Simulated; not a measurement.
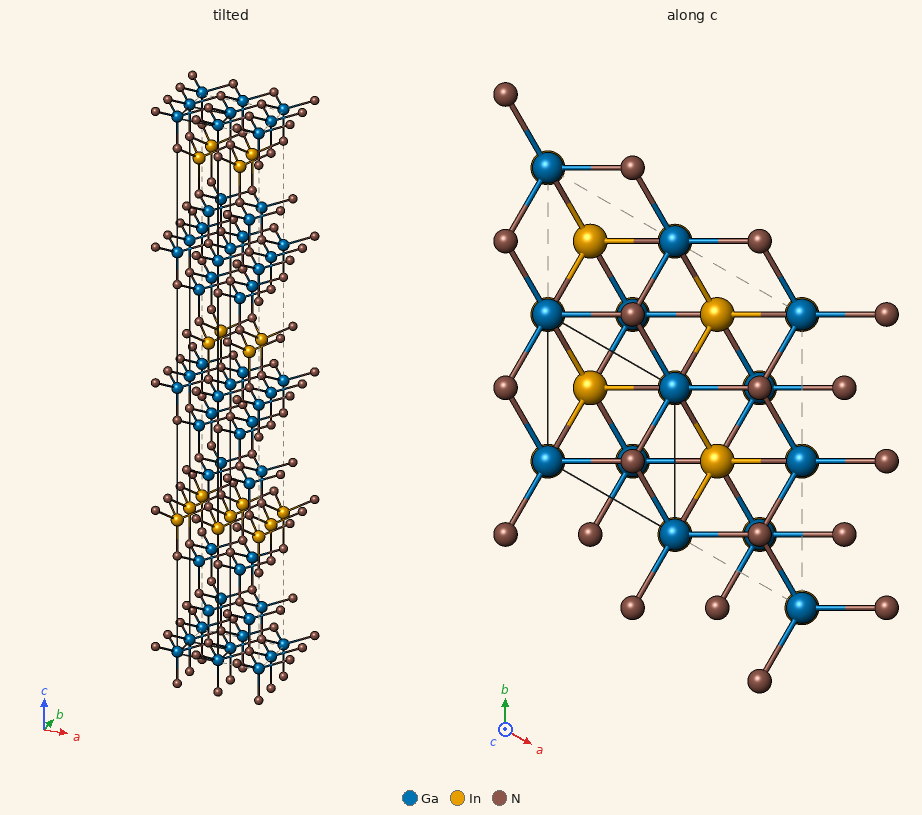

We look at a ball-and-stick model of the crystal slightly off an axis and along the c axis. The conventional unit cell (solid box) is repeated to 2×2×1 cells. A few atoms beyond the faces are included.

InGa$_{3}$N$_{4}$, space group R3m (No. 160), a = 3.26 Å, b = 3.26 Å, c = 32.24 Å, α = 90.00°, β = 90.00°, γ = 120.00°.

Results below were computed with an electronic-structure code, DFT, PBE0, plane waves, PAW; the settings were a basis cut at 420 eV, k-points about 0.37 Å⁻¹ apart, no spin polarisation.

### What is the band gap, if any?

A semiconductor at this level, with a gap of 2.38 eV, direct.

### What is the computed pressure?

The computed pressure is -0.7 GPa (stretched: it would shrink).

Origin of the cell: a structure type filled with these elements by a generator (whether the compound takes this form wasn't checked). Earlier steps of the study, as a rule a relaxation of our own, may have changed the cell and positions, so they can lie some per cent off the listed ones. It was run through an electronic-structure code as a DFT input.

Timing: the PBE0 single point behind this (8 atoms in its input) took 5.7 min of wall time on 4 threads of Arm Neoverse V1, with a peak memory of 5 GiB. The host was shared with other jobs. The program was a development build.
